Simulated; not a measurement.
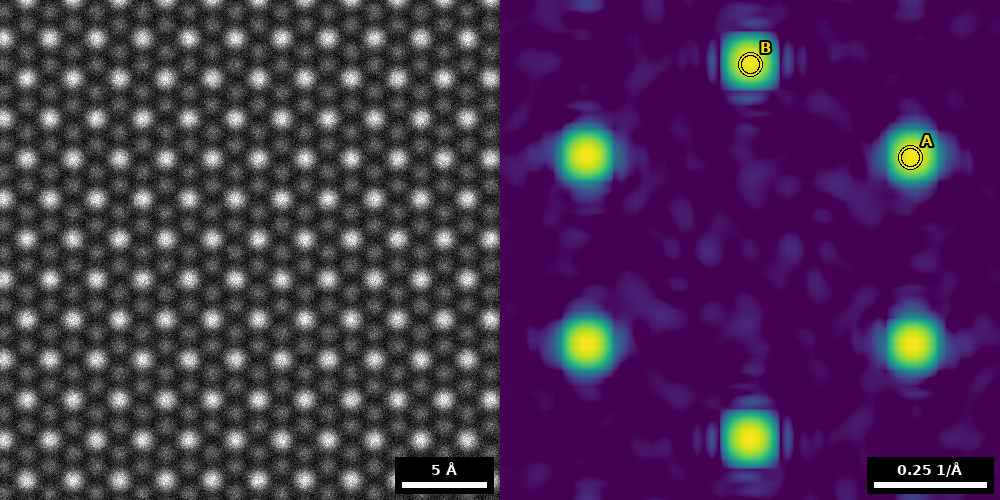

HAADF-like image of a crystal. Simulated incoherent Z contrast: every atom adds Z^1.7 spread by a probe of 1.11 Å full width; channelling and multiple scattering are left out. The probe carries 15 % of its weight in a tail 2.5 times as wide. Shot noise was added.

The right panel is the modulus of the image's Fourier transform on a logarithmic scale.

**Which lattice spacings do the marked spots stand for, and what angle do A and B enclose?**

A: 2.4 Å, B: 2.4 Å; A and B enclose about 60°.

The crystal is Mo (P6_3/mmc, No. 194) along [001]; the spots are (-1 1 0) and (-1 0 0). Atomic positions: a calculation's starting geometry; the starting structure was generated, so it need not be a known form of this composition.

Time and hardware: the calculation behind this (4 atoms in its input) needed 4 s of wall time on 2 threads (processor not recorded). The program was a development build.
